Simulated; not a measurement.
**What a change does: single-point calculation on B₅N**

System: B₅N (F-43m, 6 atoms in the cell).
Method of the first run: DFT PBE, scalar-relativistic, plane waves, PAW, no spin polarisation.

The structure was made by a generator, so it may or may not be a known phase. Text and figures count atoms from 1; the logs count them from 0 in places.

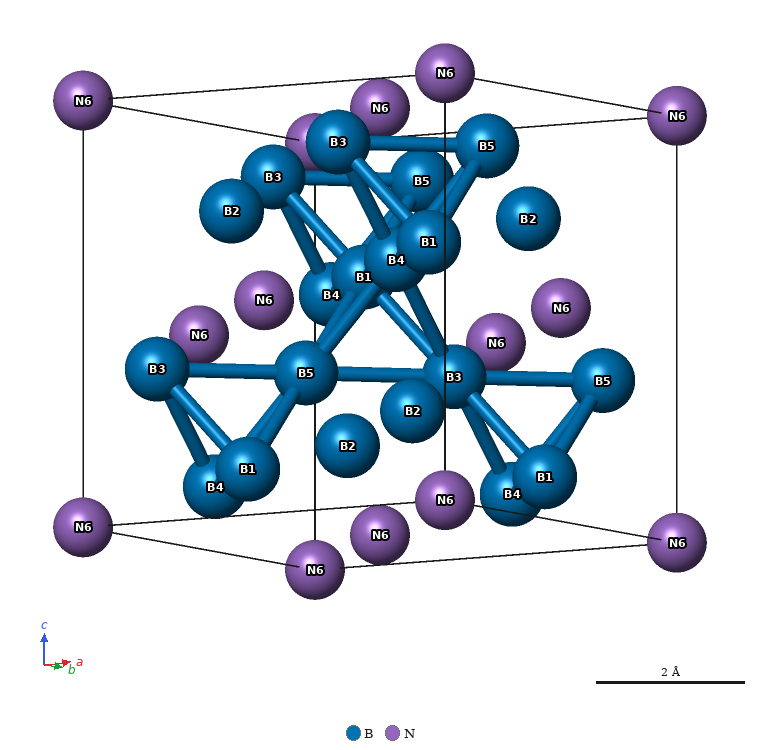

**Figure 1.** The input geometry (ball-and-stick view of the cell 4 times as large as that of the calculation, set on its symmetry axes, seen at an oblique angle; atoms are numbered from 1 in the order of the input). An atom can appear more than once, as a periodic image.

The input, the first run:
```yaml
crystal:
  lattice:
    - [0.0, 2.90750853, 2.90750853]
    - [2.90750853, 0.0, 2.90750853]
    - [2.90750853, 2.90750853, 0.0]
  atoms:
    - { symbol: B, position: [0.62475203, 0.1257439, 0.62475203] }
    - { symbol: B, position: [0.25, 0.25, 0.25] }
    - { symbol: B, position: [0.1257439, 0.62475203, 0.62475203] }
    - { symbol: B, position: [0.62475203, 0.62475203, 0.62475203] }
    - { symbol: B, position: [0.62475203, 0.62475203, 0.1257439] }
    - { symbol: "N", position: [0.0, 0.0, 0.0] }
basis:
  ecutwfc: 420
kpoints:
  mp_grid: { grid: [6, 6, 6] }
hamiltonian:
  xc: pbe
scf:
  occupations: { method: gaussian, width: 0.1 }
  lower_state_search: "off"
output:
  forces: true
  stress: true
  eigenvalues: true
```

Command:
```bash
dft run input.yaml --threads 1 --pin off --max-ram 2560MiB --backend cpu --events-out ev --progress --plain --runs-dir out
```

Hardware: 1 thread of Arm Neoverse V1, 24 GiB of memory available, shared host.

Output, shortened to warnings, some set-up lines, iterations and results (the first run):
```
Basis set: ecut = 420 eV, 941 PW (Γ), exchange–correlation on 60×60×60 points (8 copies of the dense FFT grid, shifted against one another)
Symmetry: 24 space group operations
k-points: 16 of 216 (time reversal used)
Initial density: superposition of atomic densities (neutral atoms: chi_scale 0, normalization atom), corrected by the library's trained network
[...]
SCF iter   1: F=—  HF=-1149.821255 eV  |F-HF|=—  |Δ(HF+E_count)|=         —  Δρ=6.52e-3  dr2=1.71e-2  ethr=1.77e-3  ⟨swp⟩=4.2  Hψ=1212  notcnv=0
SCF iter   2: F=—  HF=-1149.819525 eV  |F-HF|=—  |Δ(HF+E_count)|=   1.73e-3  Δρ=3.68e-3  dr2=5.29e-3  ethr=8.57e-5  ⟨swp⟩=1.0  Hψ=384  notcnv=0
SCF iter   3: F=—  HF=-1149.818724 eV  |F-HF|=—  |Δ(HF+E_count)|=   8.01e-4  Δρ=3.37e-4  dr2=4.65e-5  ethr=2.64e-5  ⟨swp⟩=2.0  Hψ=386  notcnv=0
SCF iter   4: F=—  HF=-1149.818715 eV  |F-HF|=—  |Δ(HF+E_count)|=   8.38e-6  Δρ=6.50e-5  dr2=9.48e-7  ethr=2.32e-7  ⟨swp⟩=2.1  Hψ=395  notcnv=0
SCF iter   5: F=-1149.818716 eV  HF=-1149.818716 eV  |F-HF|=8.86e-9  |Δ(HF+E_count)|=   3.54e-7  Δρ=1.01e-5  dr2=3.48e-8  ethr=4.74e-9  ⟨swp⟩=2.0  Hψ=406  notcnv=0
SCF iter   6: F=-1149.818716 eV  HF=-1149.818716 eV  |F-HF|=9.41e-10  |Δ(HF+E_count)|=   1.93e-9  Δρ=2.03e-6  dr2=1.72e-9  ethr=1.74e-10  ⟨swp⟩=3.3  Hψ=910  notcnv=0
SCF 1 converged in 6 iterations: F = -1149.818716 eV  dr2 = 1.72e-9
SCF converged after 6 iterations
Free energy (F): -1149.818716 eV
Harris-Foulkes:  -1149.818716 eV  (|F-HF|=9.41e-10)
Internal energy: -1149.791796 eV  (E = F + TS)
E sigma→0 (E₀):  -1149.805256 eV
Entropy (-TS):   -0.026919 eV (-4.487 meV/atom)
Fermi energy:    8.939236 eV
--- Per-component energies (eV) ---
  E_band       = 49.922655
  E_kinetic    = 325.082686
  E_local      = -206.958765  (includes V_loc(G=0)·N_el)
  E_nonlocal   = 108.383392
  E_hartree    = 51.136335
  E_xc         = -207.806190
  E_vxc        = -250.401912  (∫ρ·V_xc dr)
  E_paw        = -516.316052  (= ΣΔE_a)
  E_vpaw       = -28.455957  (= ΣTr[D̂ρ^β])
  E_aug_tail   = 0.000066  (compensation charges beyond the density's cutoff)
  E_ewald      = -703.313268
  E_smearing   = -0.026919  (= −TS)
  E_closure    = -0.000000  (closes the sum)
  Σ components = -1149.818716   (vs F -1149.818716, Δ=0.00e0)
--- Forces (eV/Å), atoms counted from 1 ---
  atom   1  B     -0.01985795     0.01985795    -0.01985795
  atom   2  B      0.00000000    -0.00000000     0.00000000
  atom   3  B      0.01985795    -0.01985795    -0.01985795
  atom   4  B      0.01985795     0.01985795     0.01985795
  atom   5  B     -0.01985795    -0.01985795     0.01985795
  atom   6  N      0.00000000     0.00000000     0.00000000
  max |Σ_I F_I| component: 1.24e-16 eV/Å
--- Stress (GPa, compression-positive) ---
      -31.168023       0.000000      -0.000000
        0.000000     -31.168023       0.000000
       -0.000000       0.000000     -31.168023
  P = ⅓ Tr σ = -31.1680 GPa (-311.680 kbar)
```

For the second run the input was changed thus:
```diff
-    - { symbol: "N", position: [0.0, 0.0, 0.0] }
+    - { symbol: "N", position: [0.0, 0.0, 0.0], spin: 1.0 }
+  populations: true
+magnetization:
+  spin_polarized: true
```

Predict how the results change.

With the same functional and potentials, the second run lies 0.30 meV per atom lower. The pressure goes from −31.17 to −30.94 GPa. With spin allowed, the absolute moment of the cell comes to 0.43 μB. The SCF takes 21 iterations against 6.

Output, shortened to warnings, some set-up lines, iterations and results (the second run):
```
Basis set: ecut = 420 eV, 941 PW (Γ), exchange–correlation on 60×60×60 points (8 copies of the dense FFT grid, shifted against one another)
Symmetry: 24 space group operations
k-points: 16 of 216 (time reversal used)
[...]
SCF iter   1: F=—  HF=-1150.623393 eV  |F-HF|=—  |Δ(HF+E_count)|=         —  Δρ=5.03e-2 (↑5.03e-2 ↓3.11e-2)  dr2=5.57e0  dr2_m=5.85e-2  M=0.737 μB ∫|m|=0.737 μB  β_m=0.30  …
SCF iter   2: F=—  HF=-1149.909489 eV  |F-HF|=—  |Δ(HF+E_count)|=   7.14e-1  Δρ=1.36e-2 (↑1.35e-2 ↓1.36e-2)  dr2=4.18e-1  dr2_m=7.31e-3  M=0.795 μB ∫|m|=0.802 μB  β_m=0.30  …
SCF iter   3: F=—  HF=-1149.851414 eV  |F-HF|=—  |Δ(HF+E_count)|=   5.81e-2  Δρ=9.78e-3 (↑9.63e-3 ↓9.78e-3)  dr2=1.86e-1  dr2_m=6.11e-3  M=0.780 μB ∫|m|=0.786 μB  β_m=0.30  …
SCF iter   4: F=—  HF=-1149.808363 eV  |F-HF|=—  |Δ(HF+E_count)|=   4.31e-2  Δρ=5.36e-3 (↑5.36e-3 ↓4.06e-3)  dr2=1.80e-2  dr2_m=6.46e-3  M=0.759 μB ∫|m|=0.765 μB  β_m=0.30  …
SCF iter   5: F=—  HF=-1149.807527 eV  |F-HF|=—  |Δ(HF+E_count)|=   8.36e-4  Δρ=4.77e-3 (↑2.04e-3 ↓4.77e-3)  dr2=6.86e-3  dr2_m=4.73e-3  M=0.748 μB ∫|m|=0.754 μB  β_m=0.30  …
[... 12 lines ...]
SCF iter  18: F=—  HF=-1149.820534 eV  |F-HF|=—  |Δ(HF+E_count)|=   1.16e-5  Δρ=2.47e-5 (↑2.47e-5 ↓2.35e-5)  dr2=1.13e-8  dr2_m=2.60e-7  M=0.430 μB ∫|m|=0.430 μB  β_m=0.98  …
SCF iter  19: F=-1149.820535 eV  HF=-1149.820535 eV  |F-HF|=7.38e-9  |Δ(HF+E_count)|=   8.54e-7  Δρ=9.64e-6 (↑8.06e-6 ↓9.64e-6)  dr2=4.80e-8  dr2_m=2.74e-8  M=0.428 μB …
SCF iter  20: F=-1149.820535 eV  HF=-1149.820535 eV  |F-HF|=6.14e-9  |Δ(HF+E_count)|=   7.82e-8  Δρ=3.34e-6 (↑3.34e-6 ↓2.01e-6)  dr2=9.79e-9  dr2_m=1.73e-9  M=0.427 μB …
SCF iter  21: F=-1149.820535 eV  HF=-1149.820535 eV  |F-HF|=1.05e-10  |Δ(HF+E_count)|=   3.33e-9  Δρ=5.24e-7 (↑5.24e-7 ↓9.65e-8)  dr2=1.48e-10  dr2_m=3.89e-11  M=0.427 μB …
SCF 1 converged in 21 iterations: F = -1149.820535 eV  dr2 = 1.48e-10
SCF converged after 21 iterations
Magnetization: 0.4267 μB (10.2133 up, 9.7867 down)
Absolute magnetization: 0.4267 μB (∫|ρ↑−ρ↓|, with the PAW one-centre terms)
Spin contamination: 0.0079 ħ² per cell (⟨S²⟩ above its minimum at these occupations)
Per-site moments (μB) at R_I (Å): [(0.016745380703386728, 0.8463842430317153), (0.06169413827045462, 0.9942673999736975), (0.016745380703386707, 0.8463842430317153), (0.016745380703386693, 0.8463842430317153), (0.016745380703386666, 0.8463842430317153), (0.2391719761063139, 0.9946260766499898)]
Free energy (F): -1149.820535 eV
Harris-Foulkes:  -1149.820535 eV  (|F-HF|=1.05e-10)
Internal energy: -1149.803393 eV  (E = F + TS)
E sigma→0 (E₀):  -1149.811964 eV
Entropy (-TS):   -0.017142 eV (-2.857 meV/atom)
Fermi energy:    8.946786 eV
--- Per-component energies (eV) ---
  E_band       = 49.872657
  E_kinetic    = 325.083431
  E_local      = -206.996959  (includes V_loc(G=0)·N_el)
  E_nonlocal   = 108.480123
  E_hartree    = 51.113476
  E_xc         = -207.838430
  E_vxc        = -250.442970  (∫ρ·V_xc dr)
  E_paw        = -516.331832  (= ΣΔE_a)
  E_vpaw       = -28.478139  (= ΣTr[D̂ρ^β])
  E_aug_tail   = 0.000066  (compensation charges beyond the density's cutoff)
  E_ewald      = -703.313268
  E_smearing   = -0.017142  (= −TS)
  E_closure    = 0.000000  (closes the sum)
  Σ components = -1149.820535   (vs F -1149.820535, Δ=0.00e0)
--- Forces (eV/Å), atoms counted from 1 ---
  atom   1  B     -0.02702864     0.02702864    -0.02702864
  atom   2  B      0.00000000    -0.00000000     0.00000000
  atom   3  B      0.02702864    -0.02702864    -0.02702864
  atom   4  B      0.02702864     0.02702864     0.02702864
  atom   5  B     -0.02702864    -0.02702864     0.02702864
  atom   6  N      0.00000000     0.00000000     0.00000000
  max |Σ_I F_I| component: 1.33e-16 eV/Å
--- Stress (GPa, compression-positive) ---
      -30.937957      -0.000000      -0.000000
       -0.000000     -30.937957       0.000000
       -0.000000       0.000000     -30.937957
  P = ⅓ Tr σ = -30.9380 GPa (-309.380 kbar)
--- Löwdin populations: 6 sites ---
  site symbol       q [e]    m [muB]
     0      B      2.9436     0.0192
     1      B      2.8262     0.0835
     2      B      2.9436     0.0192
     3      B      2.9436     0.0192
     4      B      2.9436     0.0192
     5      N      5.2609     0.2624
  spilling = 0.006930 (of n_electrons = 20.000000)
```

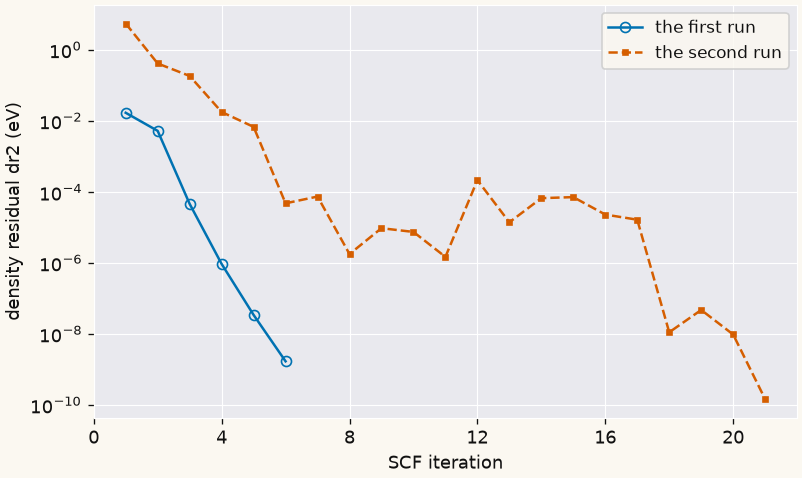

**Figure 2.** Convergence of the two runs: density residual dr2 against the SCF iteration. The first run takes 6 iterations in all, and the second run takes 21.

The two runs side by side:

```tsv
quantity	the first run	the second run
outcome	converged	converged
free energy per atom (eV)	−191.6365	−191.6368
energy per atom, smearing taken to zero (eV)	−191.6342	−191.6353
gap on the mesh (eV)	0.00	0.00
pressure (GPa)	−31.17	−30.94
largest force (eV/Å)	0.034	0.047
SCF iterations	6	21
irreducible k-points	16	16
plane waves at Γ	941	941
net moment of the cell (μB)	–	0.43
absolute moment of the cell (μB)	–	0.43
wall time (shared host)	1.5 s	7 s
```

For both runs: The cell is under a tension of 31 GPa at this level, so it is not at its volume of zero pressure.
